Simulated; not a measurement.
Nb$_{3}$N$_{2}$

```xyz
10
Lattice="3.0757 0.0000 0.0000 0.0000 4.4045 0.0000 0.0000 0.0000 9.2157" Properties=species:S:1:pos:R:3 pbc="T T T"
Nb    1.5379    0.0000    1.5198
Nb    0.0000    2.2022    6.1277
Nb    0.0000    2.2022    3.0880
Nb    1.5379    0.0000    7.6958
Nb    0.0000    2.2022    0.0000
Nb    1.5379    0.0000    4.6078
N     0.0000    0.0000    3.0685
N     1.5379    2.2022    7.6764
N     0.0000    0.0000    6.1471
N     1.5379    2.2022    1.5393
```

Space group Immm; a generated structure, not necessarily the stable one; computed without spin polarisation.

All numbers below come from DFT PBE, scalar-relativistic, plane waves, PAW.

Core electrons are frozen (PAW), and the valence fields are smoothed inside the atomic spheres.

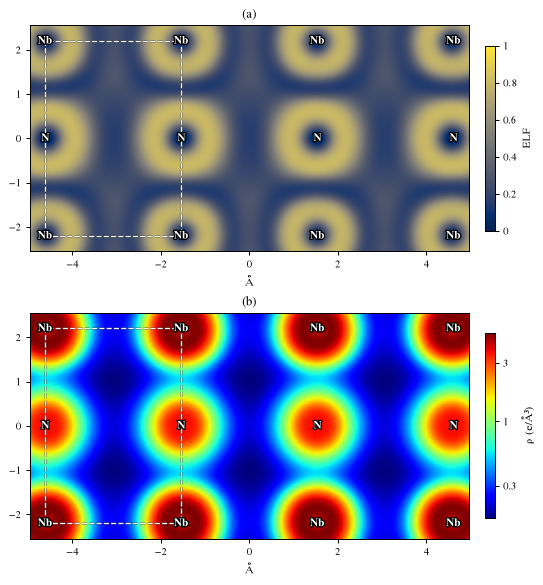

Figure 1. (a) electron localisation function; (b) valence charge density (pseudo) on the (001) plane of the conventional cell.

Q: What do the fields say about this system?

A:
- The section cuts through Nb and N sites.
- Nb–N (2.20 Å): the density is about 0.54 e/Å³ at the midpoint; the ELF peaks at about 0.80 in the valence shell of N, 0.6 Å from its nucleus, and drops to about 0.15 between the two atoms; no localised pair shows between them.
- Between the atoms the lowest density in this plane is 0.16 e/Å³.
- The features right at Nb lie inside the PAW spheres, where the map follows smoothed inner orbitals and isn't to be read closely.

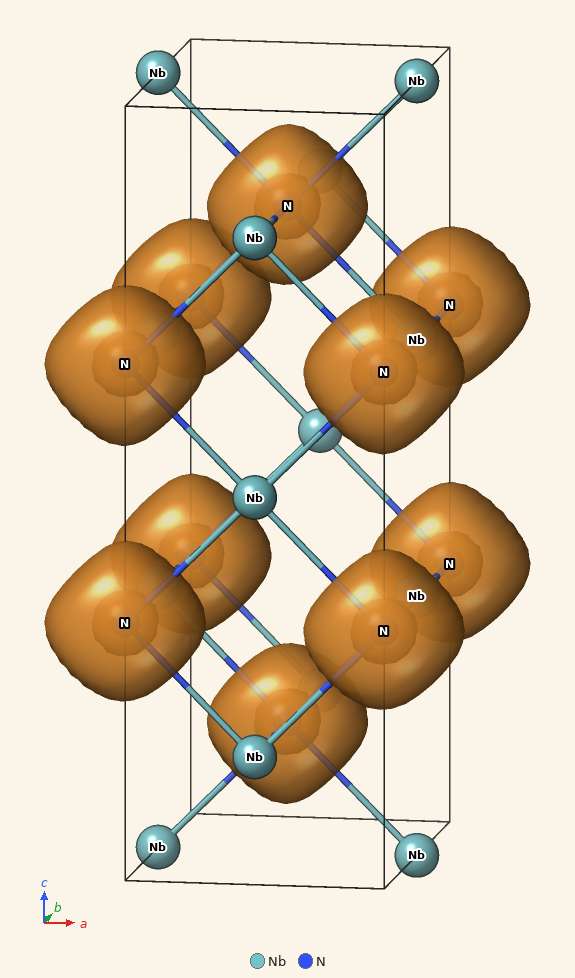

Figure 2. Isosurface of the electron localisation function at 0.6 (orange), seen slightly off an axis. Only the valence region is drawn (cores and ρ < 0.01 e/Å³ removed). Sticks mark near contacts.

Q: Where are the electrons localised?

A: The ELF exceeds this value in four regions wrapped around N (the valence shell of each), counted in one cell of 10 atoms. Any copies at cell faces, edges or corners count once. Along the contacts the grid gives the following. Nb–N (2.18 Å): the ELF peaks at about 0.80 in the valence shell of N, 0.6 Å from its nucleus, and drops to about 0.15 between the two atoms: no localised pair shows between them.

Q: What Bader charges does the calculation give?

A: Electrons move from Nb towards N. Bader charges: Nb +1.10 to +1.17 and N −1.72 e.

Q: Does the calculation give a band gap?

A: It has no gap at the Fermi level in this calculation; for some compounds with open d or f shells that is a failure of the functional, or of the magnetic order tried, and not a property.

Timing: the PBE single point behind this (5 atoms in its input) took 4.1 min of wall time on one thread of Intel Xeon at 2.5 GHz (Skylake/Cascade Lake), with a peak memory of 0.97 GiB. The command was `dft run input.yaml --threads 1 --pin off --max-ram 2560MiB --backend cpu --events-out ev --progress --plain --runs-dir out`. The host was shared, so the time is rough. The program was a development build.
